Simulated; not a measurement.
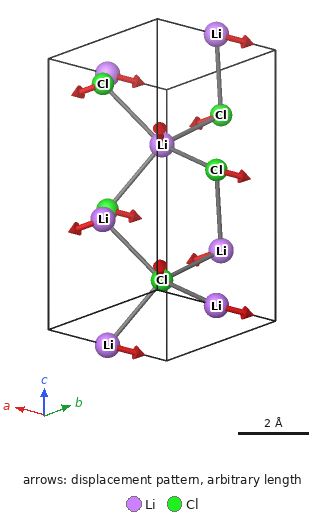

The lowest optical mode of a crystal of LiCl (a generated structure), space group P6₄22 (No. 181), at the zone centre. The red arrows give the relative displacements of the atoms. A ball-and-stick model of the cell of the calculation, seen from a free direction.

Method: DFT PBE, scalar-relativistic, plane waves, PAW.

The input:
```yaml
crystal:
  lattice:
    - [3.7693065211, 0.0, 0.0]
    - [-1.8846532606, 3.2643152019, 0.0]
    - [0.0, 0.0, 9.2519529689]
  atoms:
    - { symbol: Li, position: [0.0, 0.5, 0.3333333333] }
    - { symbol: Li, position: [0.5, 0.0, 0.0] }
    - { symbol: Li, position: [0.5, 0.5, 0.6666666667] }
    - { symbol: Cl, position: [0.5, 0.5, 0.1666666667] }
    - { symbol: Cl, position: [0.0, 0.5, 0.8333333333] }
    - { symbol: Cl, position: [0.5, 0.0, 0.5] }
basis:
  ecutwfc: 420
kpoints:
  mp_grid: { grid: [6, 6, 4] }
hamiltonian:
  xc: pbe
scf:
  occupations: { method: fixed }
output:
  eigenvalues: true
phonons:
  method: dfpt
  dielectric: true
  rigid_motions: translations
  eigenvectors: true
  qmesh: [2, 2, 1]
  temperatures: { t_max: 1000, t_step: 100 }
  qpath:
    path:
      - [[0.0, 0.0, 0.0], [0.5, 0.0, 0.0], [0.33333333, 0.33333333, 0.0], [0.0, 0.0, 0.0], [0.0, 0.0, 0.5], [0.5, 0.0, 0.5], [0.33333333, 0.33333333, 0.5], [0.0, 0.0, 0.5]]
      - [[0.5, 0.0, 0.5], [0.5, 0.0, 0.0]]
      - [[0.33333333, 0.33333333, 0.5], [0.33333333, 0.33333333, 0.0]]
    npoints: 8
```

Command:
```bash
dft run input.yaml --threads 1 --pin off --max-ram 2560MiB --backend cpu --events-out ev --progress --plain --runs-dir out
```

Frequencies are those without the non-analytic (LO–TO) term.

> Is this crystal at a minimum with respect to the drawn distortion?

No. This is the B₁ mode at 5.3i meV, the lowest optical level, silent by symmetry (neither infrared- nor Raman-active). Atoms of one kind move against one another, with no net shift of any sublattice; it mainly bends the Cl–Li bonds; the kinetic energy is shared as Cl 81 %, Li 19 %. The frequency is imaginary, so the structure is unstable against this distortion. Freezing in the drawn pattern lowers the space group from P6₄22 to P3₁21 (No. 152).

Run time: the PBE phonon run behind this took 85 s of wall time on one thread of AMD EPYC 9R45 (Zen 5), with a peak memory of 1.1 GiB. The host was shared with other jobs. The program was a development build.
